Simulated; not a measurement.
Run report: Si, geometry relaxation (part 1 of 2)

- system: Si (P6/mmm, 3 atoms in the cell)
- method: DFT, PBE, plane waves, PAW

The structure was built on a prototype by a generator; it need not be a known phase. The run did not end well. Figures and captions count atoms from 1; the log counts them from 0 in places.

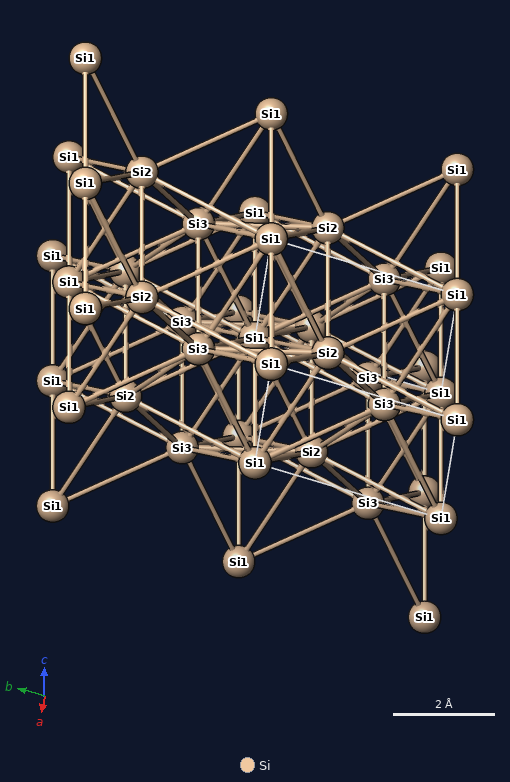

Fig. 1: The starting structure (ball-and-stick view of the cell of the calculation, repeated 2 × 2 × 2, seen at an oblique angle; atoms are numbered from 1 in the order of the input).

Input file
```yaml
crystal:
  lattice:
    - [4.4713600139, 0.0, 0.0]
    - [-2.235680007, 3.8723113615, 0.0]
    - [0.0, 0.0, 2.7722432086]
  atoms:
    - { symbol: Si, position: [0.0, 0.0, 0.0] }
    - { symbol: Si, position: [0.3333333333, 0.6666666667, 0.5] }
    - { symbol: Si, position: [0.6666666667, 0.3333333333, 0.5] }
kpoints:
  mp_grid: { grid: [9, 9, 12] }
scf:
  occupations: { method: fermi_dirac, width: 0.1 }
  n_extra_bands: 16
  lower_state_search: full
hamiltonian:
  xc: pbe
  pseudopotentials: { kind: paw }
output:
  forces: true
  stress: true
relax:
  f_tol: 0.005
  max_steps: 40
  cell: {}
  max_displacement: 0.1
```

Command:
```bash
dft run input.yaml --threads 1 --pin off --max-ram 3072MiB --backend cpu --events-out ev --progress --plain --runs-dir out
```

Output
```
scf.n_extra_bands = 16 over 6 filled bands (N_el = 12.0): the run solves 22 bands
the run goes by scf.lower_state_search full: where its kind and settings allow, a search for a lower-energy state can add stability tests and further SCF calculations, which can take many times as long as the SCF (see the manual's entry of the key); standard usually adds fewer, off none
Engine: dft, x86_64-unknown-linux-gnu
Pseudopotentials: kind: paw
Pseudopotential: Si, paw, valence charge 4, recommended cutoff 420 eV (normal), Si.paw
Functional definition: PBE
  parameter kappa = 0.804
  parameter beta = 0.06672455060314922
  exchange = pbe_x(kappa = kappa, mu = beta*pi^2/3)
  correlation = pbe_c(beta = beta)
Crystal: 3 atoms, lattice volume = 48.000 Å³
Basis set: ecut = 420 eV, 939 PW (Γ), exchange–correlation on 60×60×40 points (8 copies of the dense FFT grid, shifted against one another)
Bands: 22, of which v1, the nominal top of the filled ones, is band 6 counted from 1 (5 counted from 0)
Symmetry: 24 space group operations
Space group: P6/mmm (ITA 191), of the structure as read, at distance tolerance 3.6e-5 Å
k-points: 84 of 972
Non-local potential: Si, projectors of the file, l = 0: 2, l = 1: 2, l = 2: 2
PAW form: soft (Blöchl's): semilocal exchange-correlation on the pseudo side does not see the compensation charge
PAW one-centre angular grid: Si, 110 points (default); XC on 64 Gauss nodes
Initial density: superposition of atomic densities (neutral atoms: chi_scale 0, normalization atom), corrected by the library's trained network
Initial wavefunctions: pseudopotential atomic-orbital guess
Functional: x = pbe(κ = 0.804, μ = 0.2195149727645171), c = pbe(β = 0.06672455060314922)
SCF iter   1: F=—  HF=-1905.844730 eV  |F-HF|=—  |Δ(HF+E_count)|=         —  Δρ=1.72e-3  dr2=6.41e-4  ethr=1.77e-3  ⟨swp⟩=5.4  Hψ=9928  notcnv=0  defer=195
preconditioner: auto → none  [metal: Δε(μ)=0.006 eV  Ē_g=15.020 eV  σ=0.100 eV  W_gap=0.01  n_scr=6 (ndim 8)  ℏωp=18.6 eV  f_vac=0.000  D(μ)=1.39/eV (n_scr^D=8)  sad-step TF]
SCF iter   2: F=—  HF=-1905.845064 eV  |F-HF|=—  |Δ(HF+E_count)|=   3.35e-4  Δρ=1.04e-3  dr2=2.48e-4  ethr=5.34e-6  ⟨swp⟩=1.9  Hψ=2683  notcnv=0  defer=271
SCF iter   3: F=—  HF=-1905.845251 eV  |F-HF|=—  |Δ(HF+E_count)|=   1.87e-4  Δρ=1.15e-4  dr2=8.12e-6  ethr=2.06e-6  ⟨swp⟩=2.0  Hψ=1715  notcnv=0  defer=271
SCF iter   4: F=—  HF=-1905.845262 eV  |F-HF|=—  |Δ(HF+E_count)|=   1.06e-5  Δρ=4.84e-5  dr2=1.27e-6  ethr=6.76e-8  ⟨swp⟩=1.0  Hψ=1191  notcnv=0  defer=271
iter 5 did not close the SCF: its close was put off for the readings that it lacked (scf_convergence_deferred on its scf_iter line)
SCF iter   5: F=-1905.845262 eV  HF=-1905.845262 eV  |F-HF|=3.69e-8  |Δ(HF+E_count)|=   3.69e-8  Δρ=8.88e-6  dr2=5.62e-8  ethr=1.06e-8  ⟨swp⟩=2.4  Hψ=1715  notcnv=0  defer=271
SCF iter   6: F=-1905.845262 eV  HF=-1905.845262 eV  |F-HF|=2.67e-9  |Δ(HF+E_count)|=   1.71e-8  Δρ=2.68e-6  dr2=4.45e-9  ethr=4.69e-10  ⟨swp⟩=2.3  Hψ=4022  notcnv=0
SCF 1 converged in 6 iterations: F = -1905.845262 eV  dr2 = 4.45e-9
  greatest PAW one-centre occupation: 0.704 electrons in one spin orbital (limit 2), on the Si atom at site 0 (counted from 0), in its partial waves of l = 0
relax step   1: F+E_penalty+E_count = -1905.84526202 eV  Δ(F+E_penalty+E_count) = +0.000e0 eV  max|allowed force component| = 3.595e-17 eV/Å  Δτ_max = 0.0000 Å  P = -6.006 GPa  Ω = 48.000 Å³  (6 SCF iters, dr2 threshold 1.00e-7 eV, accepted)
Crystal: 3 atoms, lattice volume = 44.515 Å³
Basis set: ecut = 420 eV, 903 PW (Γ), exchange–correlation on 60×60×40 points (8 copies of the dense FFT grid, shifted against one another)
Initial density: handed on by an earlier stage of this run
Initial wavefunctions: those handed on with the density
iter 1 solved again at ethr=4.57e-5 eV; its pass at ethr=3.10e-3 eV (dr2=5.49e-3 eV) is discarded
SCF iter   1: F=—  HF=-1905.963770 eV  |F-HF|=—  |Δ(HF+E_count)|=         —  Δρ=3.64e-3  dr2=5.77e-3  ethr=4.57e-5  ⟨swp⟩=2.1  Hψ=10860  notcnv=0
preconditioner: auto → none  [metal: Δε(μ)=0.027 eV  Ē_g=15.723 eV  σ=0.100 eV  W_gap=0.07  n_scr=6 (ndim 8)  ℏωp=19.3 eV  f_vac=0.000  D(μ)=1.21/eV (n_scr^D=6)]
SCF iter   2: F=—  HF=-1905.961838 eV  |F-HF|=—  |Δ(HF+E_count)|=   1.93e-3  Δρ=1.46e-3  dr2=8.87e-4  ethr=4.57e-5  ⟨swp⟩=1.0  Hψ=1848  notcnv=0
SCF iter   3: F=—  HF=-1905.961486 eV  |F-HF|=—  |Δ(HF+E_count)|=   3.52e-4  Δρ=1.11e-4  dr2=3.60e-6  ethr=7.39e-6  ⟨swp⟩=1.0  Hψ=1855  notcnv=0
SCF iter   4: F=—  HF=-1905.961495 eV  |F-HF|=—  |Δ(HF+E_count)|=   8.46e-6  Δρ=1.17e-5  dr2=3.39e-8  ethr=3.00e-8  ⟨swp⟩=2.0  Hψ=2368  notcnv=0
iter 5 did not close the SCF: its close was put off for the readings that it lacked (scf_convergence_deferred on its scf_iter line)
SCF iter   5: F=-1905.961495 eV  HF=-1905.961495 eV  |F-HF|=3.07e-10  |Δ(HF+E_count)|=   6.76e-9  Δρ=2.35e-6  dr2=9.18e-10  ethr=2.83e-10  ⟨swp⟩=2.1  Hψ=2314  notcnv=0
SCF iter   6: F=-1905.961495 eV  HF=-1905.961495 eV  |F-HF|=4.55e-12  |Δ(HF+E_count)|=  3.17e-10  Δρ=1.99e-7  dr2=1.37e-11  ethr=7.65e-12  ⟨swp⟩=1.0  Hψ=4447  notcnv=0
SCF 2 converged in 6 iterations: F = -1905.961495 eV  dr2 = 1.37e-11
  greatest PAW one-centre occupation: 0.697 electrons in one spin orbital (limit 2), on the Si atom at site 0 (counted from 0), in its partial waves of l = 0
relax step   2: F+E_penalty+E_count = -1905.96149487 eV  Δ(F+E_penalty+E_count) = -1.162e-1 eV  max|allowed force component| = 5.089e-17 eV/Å  Δτ_max = 0.0000 Å  P = -0.335 GPa  Ω = 44.515 Å³  energy of the carried Pulay correction = +5.870e-4 eV  (6 SCF iters, dr2 threshold 3.00e-7 eV, accepted)
Crystal: 3 atoms, lattice volume = 43.596 Å³
Basis set: ecut = 420 eV, 879 PW (Γ), exchange–correlation on 60×60×40 points (8 copies of the dense FFT grid, shifted against one another)
iter 1 solved again at ethr=7.11e-5 eV; its pass at ethr=3.10e-3 eV (dr2=8.53e-3 eV) is discarded
SCF iter   1: F=—  HF=-1905.966555 eV  |F-HF|=—  |Δ(HF+E_count)|=         —  Δρ=4.48e-3  dr2=8.92e-3  ethr=7.11e-5  ⟨swp⟩=2.2  Hψ=10972  notcnv=0
preconditioner: auto → none  [metal: Δε(μ)=0.020 eV  Ē_g=15.912 eV  σ=0.100 eV  W_gap=0.05  n_scr=6 (ndim 8)  ℏωp=19.5 eV  f_vac=0.000  D(μ)=1.31/eV (n_scr^D=6)]
SCF iter   2: F=—  HF=-1905.963619 eV  |F-HF|=—  |Δ(HF+E_count)|=   2.94e-3  Δρ=1.63e-3  dr2=1.14e-3  ethr=7.11e-5  ⟨swp⟩=1.0  Hψ=1848  notcnv=0
SCF iter   3: F=—  HF=-1905.963200 eV  |F-HF|=—  |Δ(HF+E_count)|=   4.19e-4  Δρ=8.36e-5  dr2=1.55e-6  ethr=9.47e-6  ⟨swp⟩=1.1  Hψ=1907  notcnv=0
SCF iter   4: F=—  HF=-1905.963207 eV  |F-HF|=—  |Δ(HF+E_count)|=   6.82e-6  Δρ=1.16e-5  dr2=2.90e-8  ethr=1.29e-8  ⟨swp⟩=2.2  Hψ=2382  notcnv=0
iter 5 did not close the SCF: its close was put off for the readings that it lacked (scf_convergence_deferred on its scf_iter line)
SCF iter   5: F=-1905.963207 eV  HF=-1905.963207 eV  |F-HF|=9.78e-12  |Δ(HF+E_count)|=   6.19e-9  Δρ=1.36e-6  dr2=4.44e-10  ethr=2.42e-10  ⟨swp⟩=2.1  Hψ=2346  notcnv=0
SCF iter   6: F=-1905.963207 eV  HF=-1905.963207 eV  |F-HF|=4.55e-13  |Δ(HF+E_count)|=  9.07e-11  Δρ=1.74e-7  dr2=6.06e-12  ethr=3.70e-12  ⟨swp⟩=1.0  Hψ=4466  notcnv=0
SCF 3 converged in 6 iterations: F = -1905.963207 eV  dr2 = 6.06e-12
  greatest PAW one-centre occupation: 0.694 electrons in one spin orbital (limit 2), on the Si atom at site 0 (counted from 0), in its partial waves of l = 0
relax step   3: F+E_penalty+E_count = -1905.96320723 eV  Δ(F+E_penalty+E_count) = -1.712e-3 eV  max|allowed force component| = 2.467e-17 eV/Å  Δτ_max = 0.0000 Å  P = +1.873 GPa  Ω = 43.596 Å³  energy of the carried Pulay correction = +7.718e-4 eV  (6 SCF iters, dr2 threshold 3.00e-7 eV, accepted)
Crystal: 3 atoms, lattice volume = 44.385 Å³
iter 1 solved again at ethr=1.69e-5 eV; its pass at ethr=3.10e-3 eV (dr2=2.03e-3 eV) is discarded
SCF iter   1: F=—  HF=-1905.974611 eV  |F-HF|=—  |Δ(HF+E_count)|=         —  Δρ=2.12e-3  dr2=2.01e-3  ethr=1.69e-5  ⟨swp⟩=2.3  Hψ=9840  notcnv=0
preconditioner: auto → none  [metal: Δε(μ)=0.015 eV  Ē_g=15.737 eV  σ=0.100 eV  W_gap=0.04  n_scr=6 (ndim 8)  ℏωp=19.3 eV  f_vac=0.000  D(μ)=1.28/eV (n_scr^D=6)]
SCF iter   2: F=—  HF=-1905.973938 eV  |F-HF|=—  |Δ(HF+E_count)|=   6.73e-4  Δρ=7.89e-4  dr2=2.68e-4  ethr=1.68e-5  ⟨swp⟩=1.0  Hψ=1848  notcnv=0
SCF iter   3: F=—  HF=-1905.973845 eV  |F-HF|=—  |Δ(HF+E_count)|=   9.25e-5  Δρ=4.81e-5  dr2=5.92e-7  ethr=2.23e-6  ⟨swp⟩=1.1  Hψ=1895  notcnv=0
iter 4 did not close the SCF: its close was put off for the readings that it lacked (scf_convergence_deferred on its scf_iter line)
SCF iter   4: F=-1905.973845 eV  HF=-1905.973845 eV  |F-HF|=1.73e-10  |Δ(HF+E_count)|=   4.63e-7  Δρ=5.54e-6  dr2=8.28e-9  ethr=4.93e-9  ⟨swp⟩=2.1  Hψ=2385  notcnv=0
iter 5 did not close the SCF: its close was put off for the readings that it lacked (scf_convergence_deferred on its scf_iter line)
SCF iter   5: F=-1905.973845 eV  HF=-1905.973845 eV  |F-HF|=5.82e-11  |Δ(HF+E_count)|=   1.23e-9  Δρ=9.40e-7  dr2=1.50e-10  ethr=6.90e-11  ⟨swp⟩=2.1  Hψ=2317  notcnv=0
SCF iter   6: F=-1905.973845 eV  HF=-1905.973845 eV  |F-HF|=0.00e0  |Δ(HF+E_count)|=  6.93e-11  Δρ=1.18e-7  dr2=2.92e-12  ethr=1.25e-12  ⟨swp⟩=1.0  Hψ=4466  notcnv=0
SCF 4 converged in 6 iterations: F = -1905.973845 eV  dr2 = 2.92e-12
  greatest PAW one-centre occupation: 0.696 electrons in one spin orbital (limit 2), on the Si atom at site 0 (counted from 0), in its partial waves of l = 0
relax step   4: F+E_penalty+E_count = -1905.97384544 eV  Δ(F+E_penalty+E_count) = -1.064e-2 eV  max|allowed force component| = 1.018e-16 eV/Å  Δτ_max = 0.0000 Å  P = -0.022 GPa  Ω = 44.385 Å³  energy of the carried Pulay correction = +6.259e-4 eV  (6 SCF iters, dr2 threshold 3.00e-7 eV, accepted)
Crystal: 3 atoms, lattice volume = 44.376 Å³
iter 1 solved again at ethr=1.02e-8 eV; its pass at ethr=3.10e-3 eV (dr2=1.22e-6 eV) is discarded
SCF iter   1: F=—  HF=-1905.973845 eV  |F-HF|=—  |Δ(HF+E_count)|=         —  Δρ=5.36e-5  dr2=1.32e-6  ethr=1.02e-8  ⟨swp⟩=2.4  Hψ=7549  notcnv=0
preconditioner: auto → none  [metal: Δε(μ)=0.022 eV  Ē_g=15.740 eV  σ=0.100 eV  W_gap=0.06  n_scr=6 (ndim 8)  ℏωp=19.3 eV  f_vac=0.000  D(μ)=1.28/eV (n_scr^D=6)]
SCF iter   2: F=—  HF=-1905.973854 eV  |F-HF|=—  |Δ(HF+E_count)|=   9.03e-6  Δρ=1.93e-5  dr2=1.65e-7  ethr=1.02e-8  ⟨swp⟩=1.0  Hψ=1848  notcnv=0
iter 3 did not close the SCF: its close was put off for the readings that it lacked (scf_convergence_deferred on its scf_iter line)
SCF iter   3: F=-1905.973854 eV  HF=-1905.973854 eV  |F-HF|=2.25e-11  |Δ(HF+E_count)|=   6.09e-8  Δρ=1.07e-6  dr2=2.23e-10  ethr=1.38e-9  ⟨swp⟩=1.0  Hψ=1854  notcnv=0
iter 4 did not close the SCF: its close was put off for the readings that it lacked (scf_convergence_deferred on its scf_iter line)
SCF iter   4: F=-1905.973854 eV  HF=-1905.973854 eV  |F-HF|=2.73e-12  |Δ(HF+E_count)|=  1.26e-10  Δρ=2.28e-7  dr2=1.02e-11  ethr=1.86e-12  ⟨swp⟩=2.0  Hψ=2372  notcnv=0
iter 5 did not close the SCF: its close was put off for the readings that it lacked (scf_convergence_deferred on its scf_iter line)
SCF iter   5: F=-1905.973854 eV  HF=-1905.973854 eV  |F-HF|=1.14e-12  |Δ(HF+E_count)|=  2.50e-12  Δρ=2.59e-8  dr2=1.03e-13  ethr=1.00e-12  ⟨swp⟩=1.0  Hψ=1848  notcnv=0
iter 6 did not close the SCF: its close was put off for the readings that it lacked (scf_convergence_deferred on its scf_iter line)
SCF iter   6: F=-1905.973854 eV  HF=-1905.973854 eV  |F-HF|=4.55e-13  |Δ(HF+E_count)|=  1.59e-12  Δρ=3.24e-9  dr2=2.01e-15  ethr=1.00e-12  ⟨swp⟩=1.0  Hψ=1848  notcnv=0
SCF iter   7: F=-1905.973854 eV  HF=-1905.973854 eV  |F-HF|=6.82e-13  |Δ(HF+E_count)|=    0.00e0  Δρ=6.95e-10  dr2=6.68e-17  ethr=1.00e-12  ⟨swp⟩=1.0  Hψ=4032  notcnv=0
SCF 5 converged in 7 iterations: F = -1905.973854 eV  dr2 = 6.68e-17
relax step   5: F+E_penalty+E_count = -1905.97385390 eV  Δ(F+E_penalty+E_count) = -8.463e-6 eV  max|allowed force component| = 5.551e-17 eV/Å  Δτ_max = 0.0000 Å  P = +0.000 GPa  Ω = 44.376 Å³  energy of the carried Pulay correction = +6.278e-4 eV  (7 SCF iters, dr2 threshold 2.18e-8 eV, accepted)
Basis set: ecut = 420 eV, 903 PW (Γ), exchange–correlation on 60×60×36 points (8 copies of the dense FFT grid, shifted against one another)
Initial wavefunctions: pseudopotential atomic-orbital guess (no wavefunctions were taken with the density)
iter 1 solved again at ethr=3.76e-8 eV; its pass at ethr=3.10e-3 eV (dr2=4.51e-6 eV) is discarded
SCF iter   1: F=—  HF=-1905.973564 eV  |F-HF|=—  |Δ(HF+E_count)|=         —  Δρ=3.40e-5  dr2=4.16e-8  ethr=3.76e-8  ⟨swp⟩=3.2  Hψ=14605  notcnv=0
SCF iter   2: F=—  HF=-1905.973549 eV  |F-HF|=—  |Δ(HF+E_count)|=   1.53e-5  Δρ=1.74e-5  dr2=1.08e-8  ethr=3.47e-10  ⟨swp⟩=2.0  Hψ=2377  notcnv=0
SCF iter   3: F=—  HF=-1905.973549 eV  |F-HF|=—  |Δ(HF+E_count)|=   1.39e-7  Δρ=1.09e-6  dr2=3.19e-10  ethr=9.01e-11  ⟨swp⟩=2.0  Hψ=2368  notcnv=0
SCF iter   4: F=—  HF=-1905.973549 eV  |F-HF|=—  |Δ(HF+E_count)|=  6.82e-11  Δρ=3.79e-7  dr2=3.44e-11  ethr=2.66e-12  ⟨swp⟩=1.0  Hψ=1848  notcnv=0
iter 5 did not close the SCF: its close was put off for the readings that it lacked (scf_convergence_deferred on its scf_iter line)
SCF iter   5: F=-1905.973549 eV  HF=-1905.973549 eV  |F-HF|=4.55e-13  |Δ(HF+E_count)|=  7.28e-12  Δρ=4.02e-8  dr2=2.40e-13  ethr=1.00e-12  ⟨swp⟩=1.0  Hψ=1848  notcnv=0
SCF iter   6: F=-1905.973549 eV  HF=-1905.973549 eV  |F-HF|=0.00e0  |Δ(HF+E_count)|=  4.55e-13  Δρ=6.66e-9  dr2=6.59e-15  ethr=1.00e-12  ⟨swp⟩=3.1  Hψ=5121  notcnv=0
SCF 6 converged in 6 iterations: F = -1905.973549 eV  dr2 = 6.59e-15
```

Timing: the run behind this (3 atoms in its input) was stopped at its time limit after 2.1 min of wall time on one thread of Intel Xeon Platinum 8488C (Sapphire Rapids), with a peak memory of 0.93 GiB. The host was shared, and the program was a development build.
